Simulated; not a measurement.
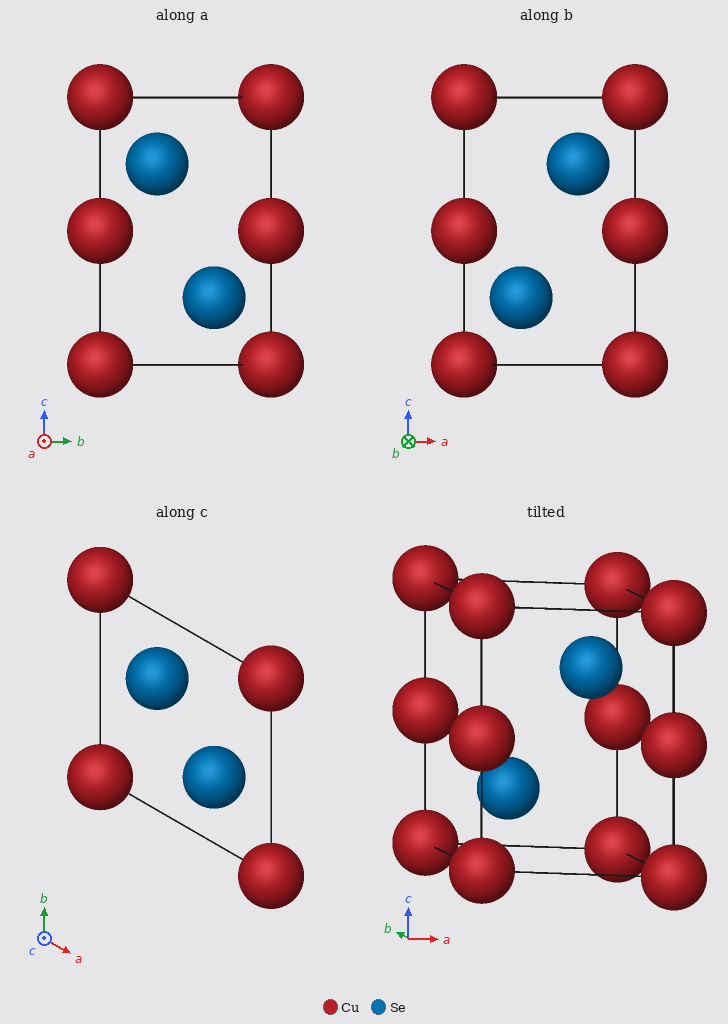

The crystal in a spheres-only representation, seen along the a axis, along the b axis, along the c axis and slightly off an axis. The wireframe shows the conventional unit cell.

Lattice parameters: a = 3.789 Å, b = 3.789 Å, c = 5.133 Å, α = 90.00°, β = 90.00°, γ = 120.00°. Put a along x and b in the xy plane.

Set out the cell and atoms as a POSCAR file.

Answer.
```
Cu Se
1.0
     3.789    0.000    0.000
    -1.894    3.281    0.000
     0.000    0.000    5.133
Cu Se
2 2
Direct
  0.0000 0.0000 0.0000
  0.0000 0.0000 0.5000
  0.3333 0.6667 0.2500
  0.6667 0.3333 0.7500
```

Source of the structure: a structure type filled with these elements by a generator (whether the compound takes this form wasn't checked). The cell was then strained or its atoms displaced on purpose. It was relaxed at fixed volume with DFT PBEsol, scalar-relativistic, plane waves, PAW.

The PBEsol fixed-volume relaxation behind this (4 atoms in its input) took 11 s of wall time on 4 threads (processor not recorded). Launch command: `dft run input.yaml --threads 4 --pin off --max-ram 4096MiB --backend cpu --events-out ev --progress --plain --runs-dir out`. The program was a development build.
